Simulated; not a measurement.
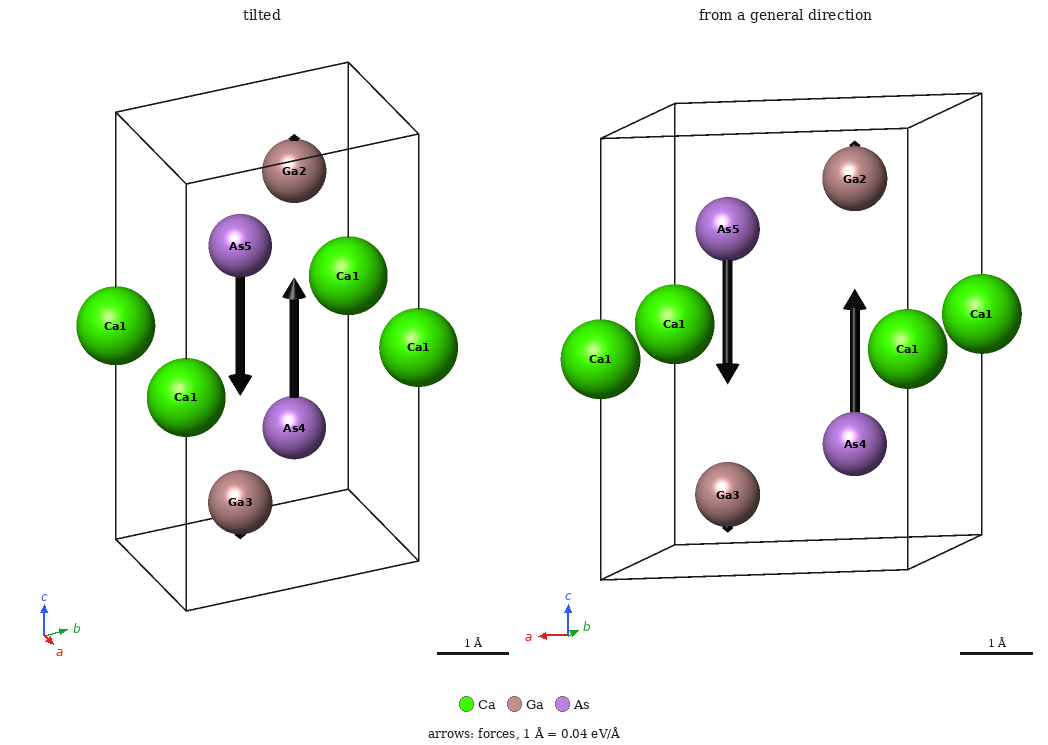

The image is a spheres-only drawing of a crystal, viewed slightly off an axis and from a general direction. The frame is the simulation cell; atoms at its boundary are shown with their periodic copies. The arrows are the computed forces on the atoms.

System: CaGa$_{2}$As$_{2}$. Setup: DFT, r2SCAN+rVV10, plane waves, PAW; wavefunction cutoff 500 eV, 12×12×6 k-mesh, Fermi-Dirac smearing of 0.03 eV, no spin polarisation.

Q: Could this be the end point of a relaxation?

A: No. The atoms still feel forces of up to about 0.071 eV/Å, above a usual threshold of 0.01 to 0.03 eV/Å.

Q: Which atom has the biggest force on it?

A: As4 and As5, about 0.071 eV/Å.

The cell started as a structure type filled with these elements by a generator (whether the compound takes this form wasn't checked). Earlier steps of the study may have refined or changed the cell and positions. It went into a calculation with the program.

The r2SCAN+rVV10 single point behind this (5 atoms in its input) needed 45 s on 2 threads of Arm Neoverse V1, with a peak memory of 1 GiB. The host was shared with other jobs. The program was a development build.
